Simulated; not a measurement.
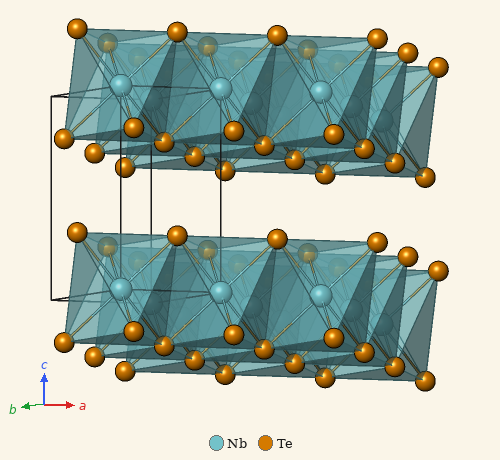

Polyhedra are drawn about Nb (bonds: Nb–Te below 3.2 Å); other atoms are plain spheres.

NbTe2 (space group P-3m1, No. 164). Coordinates: the end point of a relaxation with DFT, PBE, PAW with the program's default frozen-core files, scalar-relativistic; the starting structure was generated, so it need not be a known form of this composition.

**What figure surrounds each Nb atom, and what does it share with the other drawn polyhedra?**

Nb: NbTe6 octahedron, sharing edges with six neighbours.

**How do these polyhedra hang together as a whole?**

They form layers of edge-sharing octahedra parallel to (001).

**How far apart are the centres of linked polyhedra?**

Centre to centre across a shared edge: 3.68 Å.

Timing: the run behind this (3 atoms in its input) needed 2.6 min of wall time on one thread (processor not recorded). The program was a development build.
